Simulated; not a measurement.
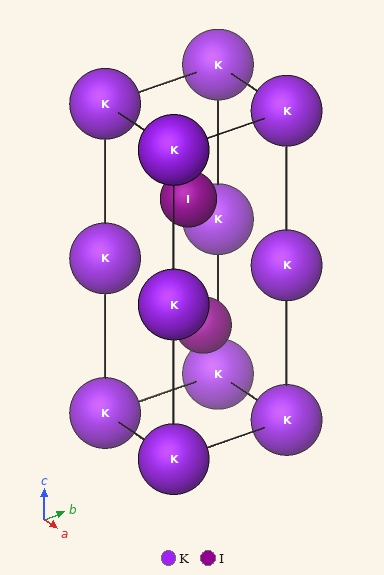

Shown here is a spheres-only view of the crystal, taken slightly off an axis. Lines trace the edges of the conventional unit cell.

KI, nickel arsenide (NiAs) type, space group P6_3/mmc (No. 194), a = 4.900 Å, b = 4.900 Å, c = 8.590 Å, α = 90.00°, β = 90.00°, γ = 120.00°. Provenance: a structure type filled with these elements by a generator (whether the compound takes this form wasn't checked). Earlier steps of the study, as a rule a relaxation of our own, may have changed the cell and positions, so they can lie some per cent off the listed ones. It was run through an electronic-structure code as a DFT input.

This one geometry was computed with an electronic-structure code (DFT, plane waves, PAW) at six levels of theory: HSE06, PBE with spin-orbit coupling, PBE, dielectric-dependent PBE0 (fraction 1/eps_inf of PBE), LDA and r2SCAN. It was relaxed beforehand with r2SCAN.

### Which level gives the highest pressure at this volume, and what does that say about its equilibrium volume?

Highest: HSE06 (0.3 GPa), PBE with spin-orbit coupling (0.5 GPa), PBE (0.4 GPa), dielectric-dependent PBE0 (fraction 1/eps_inf of PBE) (0.2 GPa) and r2SCAN (0.0 GPa), which points to the largest equilibrium volume. Lowest, with the smallest volume: LDA (-1.4 GPa). Levels within 0.5 GPa of each other can't be told apart.

### How does the band gap change with the level of theory?

LDA: a gap of 3.50 eV, direct; PBE with spin-orbit coupling: a gap of 3.54 eV, direct; PBE: a gap of 3.86 eV, direct; r2SCAN: a gap of 4.50 eV, direct; HSE06: a gap of 4.85 eV, direct; dielectric-dependent PBE0 (fraction 1/eps_inf of PBE): a gap of 6.23 eV, direct.

### Collect the results in a table.

| level | cutoff (eV) | k-mesh of the run's cell | gap (eV) | pressure (GPa) |
| --- | --- | --- | --- | --- |
| HSE06 | 420 | 6×6×2 | 4.85 | 0.3 |
| PBE with spin-orbit coupling | 420 | 6×6×4 | 3.54 | 0.5 |
| PBE | 420 | 6×6×4 | 3.86 | 0.4 |
| dielectric-dependent PBE0 (fraction 1/eps_inf of PBE) | 420 | 6×6×2 | 6.23 | 0.2 |
| LDA | 420 | 6×6×4 | 3.50 | -1.4 |
| r2SCAN | 500 | 6×6×4 | 4.50 | 0.0 |

Gaps are taken on the k-mesh or band path of each run.

Timing: 6 timed runs behind this (inputs of 4 atoms) took 3.4 s to 3.8 min of wall time each (median 23 s), on 2 threads of Arm Neoverse V2. Of these: LDA single point, 3.4 s; r2SCAN single point, 7.8 s; PBE band structure, 8.1 s; HSE06 single point, 2.3 min. Launch command: `dft run input.yaml --threads 2 --pin off --max-ram 2211MiB --backend cpu --events-out ev --progress --plain --runs-dir out`. Each time covers all that its run computed. The hosts were shared, so the times are rough. The program was a development build.
